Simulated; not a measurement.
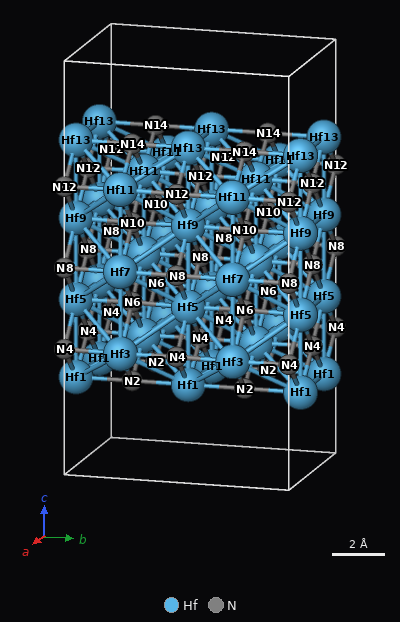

**Figure 1.** The input geometry of run 1 (ball-and-stick view of the 2 × 2 repeat of the cell, with the vacuum cut short, seen slightly off an axis; atoms are numbered from 1 in the order of the input).

## HfN: a changed input and its effect

System: HfN (slab, 14 atoms in the cell).
Method of run 1: DFT PBEsol, scalar-relativistic, plane waves, PAW, no spin polarisation.

Text and figures count atoms from 1; the logs count them from 0 in places.

The input, run 1:
```yaml
crystal:
  lattice:
    - [3.1830776068, 0.0, 0.0]
    - [0.0, 4.5015515216, 0.0]
    - [0.0, 0.0, 24.5492328204]
  atoms:
    - { symbol: Hf, position: [0.5, 0.0, 0.3090752099] }
    - { symbol: "N", position: [0.5, 0.5, 0.3091248702] }
    - { symbol: Hf, position: [0.0, 0.5, 0.367628166] }
    - { symbol: "N", position: [0.0, 0.0, 0.3689064101] }
    - { symbol: Hf, position: [0.5, 0.0, 0.434236347] }
    - { symbol: "N", position: [0.5, 0.5, 0.4360191624] }
    - { symbol: Hf, position: [0.0, 0.5, 0.4999999998] }
    - { symbol: "N", position: [0.0, 0.0, 0.5000000019] }
    - { symbol: Hf, position: [0.5, 0.0, 0.5657636566] }
    - { symbol: "N", position: [0.5, 0.5, 0.5639808359] }
    - { symbol: Hf, position: [0.0, 0.5, 0.6323718327] }
    - { symbol: "N", position: [0.0, 0.0, 0.6310935933] }
    - { symbol: Hf, position: [0.5, 0.0, 0.6909247853] }
    - { symbol: "N", position: [0.5, 0.5, 0.6908751287] }
basis:
  ecutwfc: 420
kpoints:
  mp_grid: { grid: [11, 8, 1] }
  band_path:
    path: [[0.5, 0, 0], [0, 0, 0], [0, 0.5, 0], [0.5, 0.5, 0], [0, 0, 0]]
    npoints: 12
hamiltonian:
  xc: pbesol
scf:
  occupations: { method: gaussian, width: 0.1 }
  n_extra_bands: 34
output:
  forces: true
  stress: true
  eigenvalues: true
  populations: true
  fatbands: true
  write_density: true
  write_potential: true
  elf: true
  volumetric_format: npy
efield:
  axis: 3
  dipole_correction: true
  ramp_width: 0.04
```

Command:
```bash
dft run input.yaml --threads 2 --pin off --max-ram 4096MiB --backend cpu --events-out ev --progress --plain --runs-dir out
```

Hardware: 2 threads of Intel Xeon (Granite Rapids), 64 GiB of memory available, shared host.

Output, shortened to warnings, some set-up lines, iterations and results (run 1):
```
WARN: The output density's exchange-correlation potential varies sharply where the density is thin. Do not read a vacuum level from v_tot or v_xc, or from such a field of the output density. On a cell that repeats whose density bears no net charge and no dipole along the vacuum's axis use v_es (v_loc + v_h of the components); under efield.dipole_correction with no amplitude use v_es + v_field, …
Basis set: ecut = 420 eV, 6855 PW (Γ), exchange–correlation on 48×64×360 points (8 copies of the dense FFT grid, shifted against one another)
Symmetry: 4 space group operations
k-points: 30 of 88
Initial density: superposition of atomic densities (neutral atoms: chi_scale 0, normalization atom), corrected by the library's trained network
[...]
SCF iter   1: F=—  HF=-111856.464509 eV  |F-HF|=—  |Δ(HF+E_count)|=         —  Δρ=7.83e-3  dr2=4.54e-1  ethr=1.77e-3  p=-0.000 e·Å  D=-2.19e-9 V/Å  ΔV_dip=0.00 eV  …
SCF iter   2: F=—  HF=-111856.443287 eV  |F-HF|=—  |Δ(HF+E_count)|=   2.12e-2  Δρ=5.60e-3  dr2=1.27e-1  ethr=2.09e-4  p=-0.000 e·Å  D=-6.49e-6 V/Å  ΔV_dip=0.00 eV  …
SCF iter   3: F=—  HF=-111856.425163 eV  |F-HF|=—  |Δ(HF+E_count)|=   1.81e-2  Δρ=9.73e-4  dr2=6.28e-3  ethr=5.83e-5  p=-0.000 e·Å  D=-4.56e-6 V/Å  ΔV_dip=0.00 eV  …
SCF iter   4: F=—  HF=-111856.424052 eV  |F-HF|=—  |Δ(HF+E_count)|=   1.11e-3  Δρ=3.07e-4  dr2=6.18e-4  ethr=2.89e-6  p=-0.000 e·Å  D=-3.78e-6 V/Å  ΔV_dip=0.00 eV  …
SCF iter   5: F=—  HF=-111856.424225 eV  |F-HF|=—  |Δ(HF+E_count)|=   1.72e-4  Δρ=1.69e-4  dr2=1.65e-4  ethr=2.85e-7  p=-0.000 e·Å  D=-2.59e-6 V/Å  ΔV_dip=0.00 eV  …
SCF iter   6: F=—  HF=-111856.424326 eV  |F-HF|=—  |Δ(HF+E_count)|=   1.02e-4  Δρ=7.24e-5  dr2=5.02e-5  ethr=7.59e-8  p=-0.000 e·Å  D=-1.56e-6 V/Å  ΔV_dip=0.00 eV  …
SCF iter   7: F=—  HF=-111856.424452 eV  |F-HF|=—  |Δ(HF+E_count)|=   1.25e-4  Δρ=3.15e-5  dr2=7.41e-6  ethr=2.31e-8  p=-0.000 e·Å  D=-5.25e-7 V/Å  ΔV_dip=0.00 eV  …
SCF iter   8: F=—  HF=-111856.424457 eV  |F-HF|=—  |Δ(HF+E_count)|=   4.81e-6  Δρ=1.51e-5  dr2=3.11e-6  ethr=3.41e-9  p=-0.000 e·Å  D=-2.07e-7 V/Å  ΔV_dip=0.00 eV  …
SCF iter   9: F=—  HF=-111856.424457 eV  |F-HF|=—  |Δ(HF+E_count)|=   5.97e-7  Δρ=9.03e-6  dr2=9.61e-7  ethr=1.43e-9  p=-0.000 e·Å  D=-6.36e-8 V/Å  ΔV_dip=0.00 eV  …
SCF iter  10: F=—  HF=-111856.424458 eV  |F-HF|=—  |Δ(HF+E_count)|=   5.11e-7  Δρ=3.74e-6  dr2=1.85e-7  ethr=4.43e-10  p=-0.000 e·Å  D=-4.39e-10 V/Å  ΔV_dip=0.00 eV  …
SCF iter  11: F=-111856.424458 eV  HF=-111856.424458 eV  |F-HF|=1.48e-8  |Δ(HF+E_count)|=   9.28e-8  Δρ=1.56e-6  dr2=8.42e-9  ethr=4.61e-11  p=0.000 e·Å  D=9.03e-9 V/Å  …
SCF 1 converged in 11 iterations: F = -111856.424458 eV  dr2 = 8.42e-9
NSCF: frozen V_eff on 49 k-points
efield: sawtooth ramp at fractional position 0.9800 (kept from the solve that this one continues, or follows in the run), width 0.0400; the density the first Hamiltonian is built on has a dipole p = 0.000 e·Å; the dipole correction subtracts the counter field D = 9.03e-9 V/Å, which shifts the + …
[...]
```

For run 2 the input was changed thus:
```diff
-  n_extra_bands: 34
+  n_extra_bands: 68
+magnetization:
+  noncollinear: true
+  spin_orbit: true
```

What does this change do to the results?

Spin–orbit coupling is switched on. The total energies belong to different models, so their difference says nothing on which is more stable or more accurate. The largest force goes from 0.016 to 0.048 eV/Å. The SCF takes 14 iterations against 11. On the same kind of shared host run 2 took about 10 times as long.

Output, shortened to warnings, some set-up lines, iterations and results (run 2):
```
WARN: The output density's exchange-correlation potential varies sharply where the density is thin. Do not read a vacuum level from v_tot or v_xc, or from such a field of the output density. On a cell that repeats whose density bears no net charge and no dipole along the vacuum's axis use v_es (v_loc + v_h of the components); under efield.dipole_correction with no amplitude use v_es + v_field, …
Basis set: ecut = 420 eV, 6855 PW (Γ), exchange–correlation on 48×64×360 points (8 copies of the dense FFT grid, shifted against one another)
Symmetry: 4 space group operations + 4 with time reversal
k-points: 30 of 88
Initial density: superposition of atomic densities (neutral atoms: chi_scale 0, normalization atom)
[...]
SCF iter   1: F=—  HF=-112000.180531 eV  |F-HF|=—  |Δ(HF+E_count)|=         —  Δρ=1.05e-1  dr2=7.24e1  dr2_m=0.00e0 (ungated)  ethr=3.10e-3  |M|=0.00e0 ∫|m|=0.00e0 μB  …
SCF iter   2: F=—  HF=-112005.064654 eV  |F-HF|=—  |Δ(HF+E_count)|=    4.88e0  Δρ=1.37e-1  dr2=2.44e2  dr2_m=0.00e0 (ungated)  ethr=3.10e-3  |M|=0.00e0 ∫|m|=0.00e0 μB  …
SCF iter   3: F=—  HF=-111985.660025 eV  |F-HF|=—  |Δ(HF+E_count)|=    1.94e1  Δρ=2.90e-2  dr2=1.28e1  dr2_m=0.00e0 (ungated)  ethr=3.10e-3  |M|=0.00e0 ∫|m|=0.00e0 μB  …
SCF iter   4: F=—  HF=-111984.183479 eV  |F-HF|=—  |Δ(HF+E_count)|=    1.48e0  Δρ=7.07e-3  dr2=1.36e0  dr2_m=0.00e0 (ungated)  ethr=3.10e-3  |M|=0.00e0 ∫|m|=0.00e0 μB  …
SCF iter   5: F=—  HF=-111983.960894 eV  |F-HF|=—  |Δ(HF+E_count)|=   2.23e-1  Δρ=3.10e-3  dr2=1.83e-1  dr2_m=0.00e0 (ungated)  ethr=6.26e-4  |M|=0.00e0 ∫|m|=0.00e0 μB  …
[... 5 lines ...]
SCF iter  11: F=—  HF=-111983.910700 eV  |F-HF|=—  |Δ(HF+E_count)|=   2.70e-4  Δρ=5.08e-5  dr2=5.60e-6  dr2_m=0.00e0 (ungated)  ethr=2.53e-8  |M|=0.00e0 ∫|m|=0.00e0 μB  …
SCF iter  12: F=—  HF=-111983.910717 eV  |F-HF|=—  |Δ(HF+E_count)|=   1.75e-5  Δρ=2.20e-5  dr2=1.56e-6  dr2_m=0.00e0 (ungated)  ethr=2.58e-9  |M|=0.00e0 ∫|m|=0.00e0 μB  …
SCF iter  13: F=—  HF=-111983.910719 eV  |F-HF|=—  |Δ(HF+E_count)|=   2.01e-6  Δρ=7.29e-6  dr2=2.60e-7  dr2_m=0.00e0 (ungated)  ethr=7.20e-10  |M|=0.00e0 ∫|m|=0.00e0 μB  …
SCF iter  14: F=-111983.910720 eV  HF=-111983.910720 eV  |F-HF|=8.09e-8  |Δ(HF+E_count)|=   4.78e-7  Δρ=3.59e-6  dr2=6.24e-8  dr2_m=0.00e0 (ungated)  ethr=4.61e-11  …
SCF 1 converged in 14 iterations: F = -111983.910720 eV  dr2 = 6.24e-8
NSCF: frozen V_eff on 49 k-points
efield: sawtooth ramp at fractional position 0.9800 (kept from the solve that this one continues, or follows in the run), width 0.0400; the density the first Hamiltonian is built on has a dipole p = 0.000 e·Å; the dipole correction subtracts the counter field D = 8.09e-6 V/Å, which shifts the + …
[...]
```

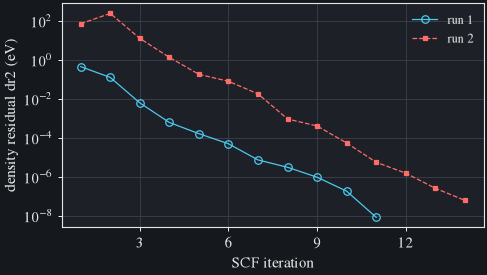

**Figure 2.** Convergence of the two runs: density residual dr2 against the SCF iteration. Run 1 takes 11 iterations in all, and run 2 takes 14.

The two runs side by side:

| quantity | run 1 | run 2 |
| --- | --- | --- |
| outcome | converged | converged |
| free energy per atom (eV) | −7989.7446 | −7998.8508 |
| energy per atom, smearing taken to zero (eV) | −7989.7432 | −7998.8494 |
| gap on the mesh (eV) | 0.00 | 0.00 |
| work function (eV) | 3.58 | 3.58 |
| largest force (eV/Å) | 0.016 | 0.048 |
| SCF iterations | 11 | 14 |
| irreducible k-points | 30 | 30 |
| plane waves at Γ | 6855 | 6855 |
| net moment of the cell (μB) | – | 0.00 |
| absolute moment of the cell (μB) | – | 0.00 |
| wall time (shared host) | 2.8 min | 28 min |

For both runs: Warnings: the exchange-correlation potential is rough where the density is thin. For run 1: Spin–orbit coupling is left out, which matters for Hf. The cell holds an odd number of electrons but the run has no spin polarisation.
